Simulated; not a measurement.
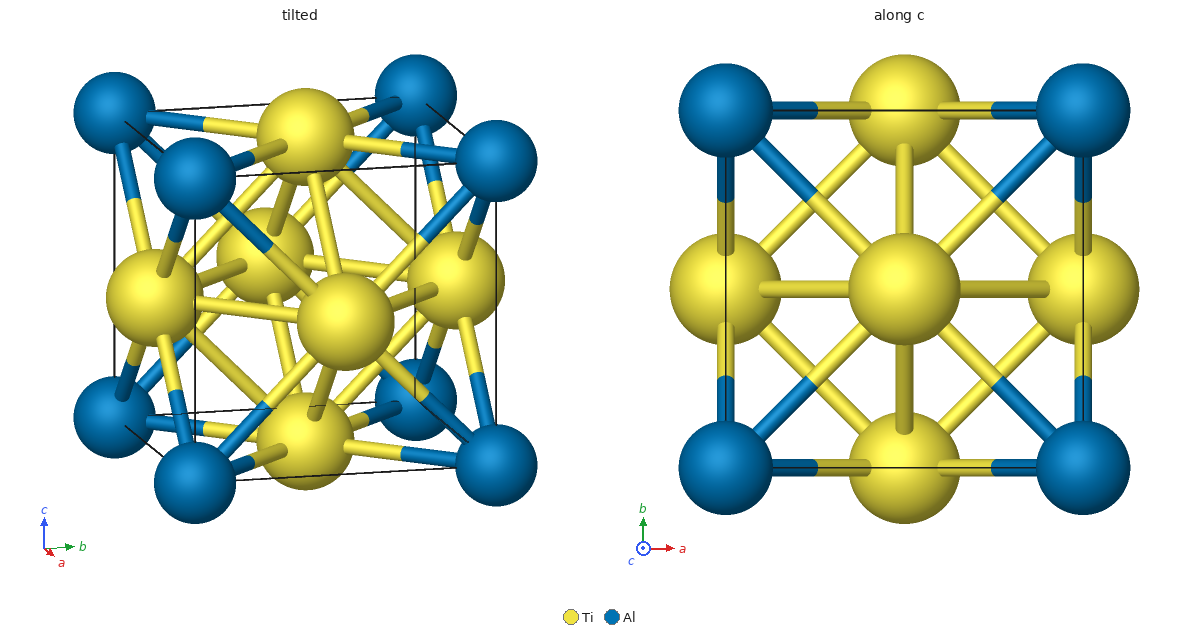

Drawn in the ball-and-stick manner and seen slightly off an axis and along the c axis. One conventional unit cell is framed, with atoms on its boundary repeated. Cell: a = 4.05 Å, b = 4.05 Å, c = 4.05 Å, α = 90.00°, β = 90.00°, γ = 90.00°.

Starting structure: a random cell made by a generator, so it need not be a real form of the compound. Earlier steps of the study may have refined or changed the cell and positions. It went into a calculation with the program.

### Describe the arrangement of the atoms.

Its composition is Ti3Al. Space group: Pm-3m (No. 221). Lattice: primitive cubic. In terms of structure types, this is Cu₃Au (L1₂) type. With Z = 1, the cell contains 3 Ti, 1 Al. Around each Ti lie eight Ti and four Al in a cuboctahedral arrangement (about 2.9 Å to Ti, 2.9 Å to Al). The coordination shell of Al holds twelve Ti in a cuboctahedral arrangement at about 2.9 Å. The bonds build a three-dimensional framework.

Run with an electronic-structure code, DFT LDA, scalar-relativistic, plane waves, PAW and these settings: wavefunction cutoff 420 eV, k-mesh 12×12×12, Gaussian smearing of 0.1 eV, no spin polarisation.

### Does it come out as a metal, or with a gap?

No gap: in this calculation bands cross the Fermi level.

### What does a Bader analysis give?

Ti +0.32 e; Al -0.97 e.

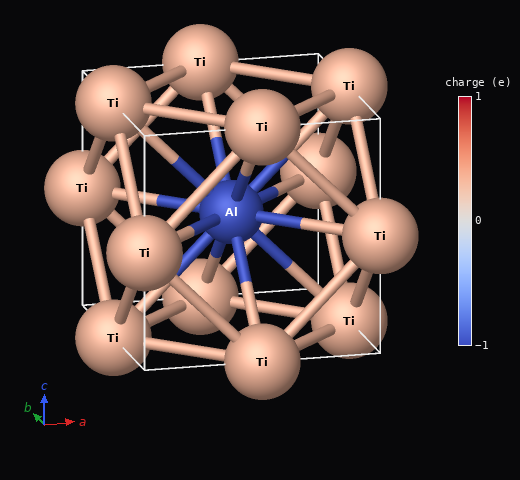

The atoms coloured by those charges. The run's cell of 4 atoms is drawn, so axes and origin can differ from the first picture.

### Is the structure relaxed at this level of theory?

No. All forces vanish to within 0.01 eV/Å. The pressure is -7.9 GPa, so the cell would contract.

Timing: the LDA single point behind this (4 atoms in its input) needed 19 s on one thread of Intel Xeon Platinum 8559C (Emerald Rapids), with a peak memory of 0.48 GiB. Command: `dft run input.yaml --threads 1 --pin off --max-ram 2560MiB --backend cpu --events-out ev --progress --plain --runs-dir out`. The host was shared with other jobs. The program was a development build.
